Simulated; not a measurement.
**What a change does: single-point calculation on Rh**

System: Rh (I4₁/amd, 2 atoms in the cell).
Method of run A: DFT, PBE, all-electron LAPW, scalar-relativistic, no spin polarisation.

Text and figures count atoms from 1; the logs count them from 0 in places.

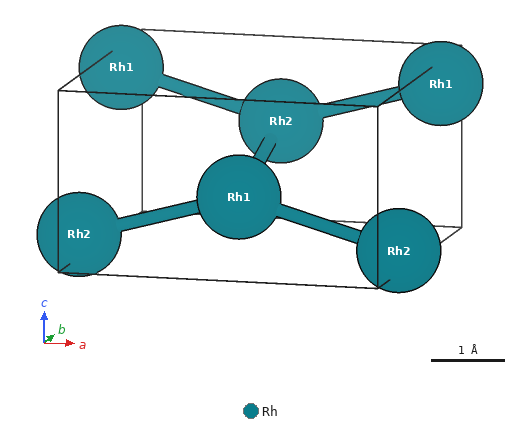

Figure 1. The input geometry (ball-and-stick view of the cell 2 times as large as that of the calculation, set on its symmetry axes, seen slightly off an axis; atoms are numbered from 1 in the order of the input). An atom can appear more than once, as a periodic image.

## The input, run A
```yaml
crystal:
  lattice:
    - [-2.2790406248, 2.2790406248, 1.2779229751]
    - [2.2790406248, -2.2790406248, 1.2779229751]
    - [2.2790406248, 2.2790406248, -1.2779229751]
  atoms:
    - { symbol: Rh, position: [-0.375, -0.125, -0.25] }
    - { symbol: Rh, position: [0.375, 0.125, 0.25] }
kpoints:
  mp_grid: { grid: [18, 18, 18] }
scf:
  occupations: { method: fermi_dirac, width: 0.08 }
hamiltonian:
  xc: pbe
  pseudopotentials: { kind: all_electron, lapw: { basis_error: 0.001 } }
output:
  forces: true
  stress: true
  eigenvalues: true
  populations: true
```

Command:
```bash
dft run input.yaml --threads 1 --pin off --max-ram 2048MiB --backend cpu --events-out ev --progress --plain --runs-dir out
```

Hardware: 1 thread of Arm Neoverse V1, 24 GiB of memory available, shared host.

## Output, shortened to warnings, some set-up lines, iterations and results (run A)
```
Basis set: ecut = 364.26025053447637 eV, 419 PW (Γ), FFT grids on a1+a2, a2, a3, exchange–correlation at level 2
Symmetry: 16 space group operations
k-points: 480 of 5832
Initial density: superposition of atomic densities (chi_scale 0.1, normalization cell)
[...]
SCF iter   1: F=—  HF=-260373.458799 eV  |F-HF|=—  |Δ(HF+E_count)|=         —  Δρ=4.76e-2  dr2=3.79e-1  ethr=5.73e-4  ⟨swp⟩=2.6  Hψ=116278  notcnv=0
SCF iter   2: F=—  HF=-260372.934409 eV  |F-HF|=—  |Δ(HF+E_count)|=   5.24e-1  Δρ=1.38e-2  dr2=2.92e-2  ethr=4.41e-5  ⟨swp⟩=2.0  Hψ=97908  notcnv=0
SCF iter   3: F=—  HF=-260372.919724 eV  |F-HF|=—  |Δ(HF+E_count)|=         —  Δρ=1.23e-2  dr2=2.75e-2  ethr=4.41e-5  ⟨swp⟩=2.0  Hψ=55648  notcnv=0
SCF iter   4: F=—  HF=-260372.919602 eV  |F-HF|=—  |Δ(HF+E_count)|=   1.22e-4  Δρ=5.35e-3  dr2=6.05e-3  ethr=4.17e-5  ⟨swp⟩=2.0  Hψ=54960  notcnv=0
SCF iter   5: F=—  HF=-260372.919835 eV  |F-HF|=—  |Δ(HF+E_count)|=   2.33e-4  Δρ=1.30e-3  dr2=4.71e-4  ethr=9.17e-6  ⟨swp⟩=2.0  Hψ=55653  notcnv=0
SCF iter   6: F=—  HF=-260372.919851 eV  |F-HF|=—  |Δ(HF+E_count)|=   1.60e-5  Δρ=3.22e-4  dr2=2.65e-5  ethr=7.14e-7  ⟨swp⟩=2.0  Hψ=55648  notcnv=0
SCF iter   7: F=—  HF=-260372.919847 eV  |F-HF|=—  |Δ(HF+E_count)|=   3.85e-6  Δρ=7.43e-5  dr2=1.05e-6  ethr=4.02e-8  ⟨swp⟩=2.0  Hψ=55644  notcnv=0
SCF iter   8: F=—  HF=-260372.919846 eV  |F-HF|=—  |Δ(HF+E_count)|=   3.68e-7  Δρ=1.87e-5  dr2=4.76e-8  ethr=1.59e-9  ⟨swp⟩=2.0  Hψ=55650  notcnv=0
SCF iter   9: F=-260372.919846 eV  HF=-260372.919846 eV  |F-HF|=9.90e-10  |Δ(HF+E_count)|=   1.03e-8  Δρ=5.05e-6  dr2=3.26e-9  ethr=7.22e-11  ⟨swp⟩=2.4  Hψ=55840  notcnv=0
SCF 1 converged in 9 iterations: F = -260372.919846 eV  dr2 = 3.26e-9
SCF converged after 9 iterations
Free energy (F): -260372.919846 eV
Harris-Foulkes:  -260372.919846 eV  (|F-HF|=9.90e-10)
Internal energy: -260372.869176 eV  (E = F + TS)
E sigma→0 (E₀):  -260372.894511 eV
Entropy (-TS):   -0.050670 eV (-25.335 meV/atom)
Fermi energy:    25.752869 eV
--- Per-component energies (eV) ---
  E_band       = -10918.669301
  E_kinetic    = 271262.115454
  E_xc         = -7565.237266
  E_electrostatic = -524069.747364  (all electrons and nuclei)
  E_smearing   = -0.050670  (= −TS)
  E_closure    = 0.000000  (closes the sum)
  E_atoms      = -260360.053172  (free atoms, spherical and without spin; not in F)
  Σ components = -260372.919846   (vs F -260372.919846, Δ=0.00e0)
  Basis errors (estimates in eV, not in F): energy 3.6e-4 per atom: plane waves 3.2e-4 (1.7e-4 summed), levels above the bands 8.3e-90, relativity 4.3e-8, radial functions 3.6e-5, core shells 5.5e-7; eigenvalues (radial functions only) 2.3e-6; not estimated: angular momenta, meshes, grids; target …
--- Forces (eV/Å), atoms counted from 1 ---
  atom   1  Rh    -0.00000000     0.00000000     0.00000000
  atom   2  Rh    -0.00000000     0.00000000     0.00000000
  max |Σ_I F_I| component: 9.71e-17 eV/Å
--- Stress (GPa, compression-positive) ---
       49.484272      -0.000000       0.000000
       -0.000000      49.484272       0.000000
        0.000000       0.000000      49.416131
  P = ⅓ Tr σ = 49.4616 GPa (494.616 kbar)
--- Löwdin populations: 2 sites ---
  site symbol       q [e]
     0     Rh     44.9222
     1     Rh     44.9222
  spilling = 0.001729 (of n_electrons = 90.000000)
```

For run B the input was changed thus:
```diff
-  pseudopotentials: { kind: all_electron, lapw: { basis_error: 0.001 } }
+  pseudopotentials: { kind: nc }
-  populations: true
```

How does run B compare with run A?

The total energies belong to different models, so their difference says nothing on which is more stable or more accurate. The pressure goes from 49.46 to 49.69 GPa. The SCF takes 7 iterations against 9. The plane waves at Γ go from 419 to 2499. On the same kind of shared host run B took about 0.32 times as long.

## Output, shortened to warnings, some set-up lines, iterations and results (run B)
```
Basis set: ecut = 1197.300995 eV, 2499 PW (Γ), exchange–correlation on 80×80×80 points (8 copies of the dense FFT grid, shifted against one another)
Symmetry: 16 space group operations
k-points: 480 of 5832
Initial density: superposition of atomic densities (chi_scale 0.1, normalization cell)
[...]
SCF iter   1: F=—  HF=-6380.118583 eV  |F-HF|=—  |Δ(HF+E_count)|=         —  Δρ=9.48e-2  dr2=1.80e0  ethr=3.10e-3  ⟨swp⟩=8.1  Hψ=56602  notcnv=0
SCF iter   2: F=—  HF=-6379.657986 eV  |F-HF|=—  |Δ(HF+E_count)|=   4.61e-1  Δρ=4.03e-2  dr2=2.78e-1  ethr=3.10e-3  ⟨swp⟩=3.7  Hψ=21541  notcnv=0
SCF iter   3: F=—  HF=-6379.591856 eV  |F-HF|=—  |Δ(HF+E_count)|=   6.61e-2  Δρ=9.48e-3  dr2=7.66e-3  ethr=8.19e-4  ⟨swp⟩=3.0  Hψ=17603  notcnv=0
SCF iter   4: F=—  HF=-6379.592542 eV  |F-HF|=—  |Δ(HF+E_count)|=   6.86e-4  Δρ=9.96e-4  dr2=1.03e-4  ethr=2.25e-5  ⟨swp⟩=2.4  Hψ=18176  notcnv=0
SCF iter   5: F=—  HF=-6379.592579 eV  |F-HF|=—  |Δ(HF+E_count)|=   3.61e-5  Δρ=2.31e-4  dr2=5.50e-6  ethr=3.03e-7  ⟨swp⟩=2.7  Hψ=18776  notcnv=0
SCF iter   6: F=—  HF=-6379.592581 eV  |F-HF|=—  |Δ(HF+E_count)|=   2.83e-6  Δρ=3.58e-5  dr2=1.93e-7  ethr=1.62e-8  ⟨swp⟩=2.4  Hψ=16471  notcnv=0
SCF iter   7: F=-6379.592581 eV  HF=-6379.592581 eV  |F-HF|=5.63e-10  |Δ(HF+E_count)|=   3.57e-8  Δρ=7.38e-6  dr2=4.56e-9  ethr=2.94e-10  ⟨swp⟩=9.2  Hψ=58016  notcnv=0
SCF 1 converged in 7 iterations: F = -6379.592581 eV  dr2 = 4.56e-9
SCF converged after 7 iterations
Free energy (F): -6379.592581 eV
Harris-Foulkes:  -6379.592581 eV  (|F-HF|=5.63e-10)
Internal energy: -6379.541906 eV  (E = F + TS)
E sigma→0 (E₀):  -6379.567244 eV
Entropy (-TS):   -0.050675 eV (-25.338 meV/atom)
Fermi energy:    23.783133 eV
--- Per-component energies (eV) ---
  E_band       = -128.629521
  E_kinetic    = 2125.277249
  E_local      = -4133.555088  (includes V_loc(G=0)·N_el)
  E_nonlocal   = 630.969649
  E_hartree    = 1053.749702
  E_xc         = -1033.347333
  E_vxc        = -858.820486  (∫ρ·V_xc dr)
  E_ewald      = -5022.636084
  E_smearing   = -0.050675  (= −TS)
  E_closure    = 0.000000  (closes the sum)
  Σ components = -6379.592581   (vs F -6379.592581, Δ=0.00e0)
--- Forces (eV/Å), atoms counted from 1 ---
  atom   1  Rh    -0.00000000    -0.00000000     0.00000000
  atom   2  Rh    -0.00000000    -0.00000000     0.00000000
  max |Σ_I F_I| component: 2.22e-16 eV/Å
--- Stress (GPa, compression-positive) ---
       49.748892       0.000000      -0.000000
        0.000000      49.748892      -0.000000
        0.000000      -0.000000      49.567224
  P = ⅓ Tr σ = 49.6883 GPa (496.883 kbar)
```

## The two runs side by side

```csv
quantity,run A,run B
outcome,converged,converged
free energy per atom (eV),−130186.4599,−3189.7963
"energy per atom, smearing taken to zero (eV)",−130186.4473,−3189.7836
pressure (GPa),49.46,49.69
largest force (eV/Å),0.000,0.000
SCF iterations,9,7
irreducible k-points,480,480
plane waves at Γ,419,2499
wall time (shared host),3.8 min,73 s
```

For run A: The cell is under a pressure of 49 GPa at this level, so it is not at its volume of zero pressure. For run B: The cell is under a pressure of 50 GPa at this level, so it is not at its volume of zero pressure.
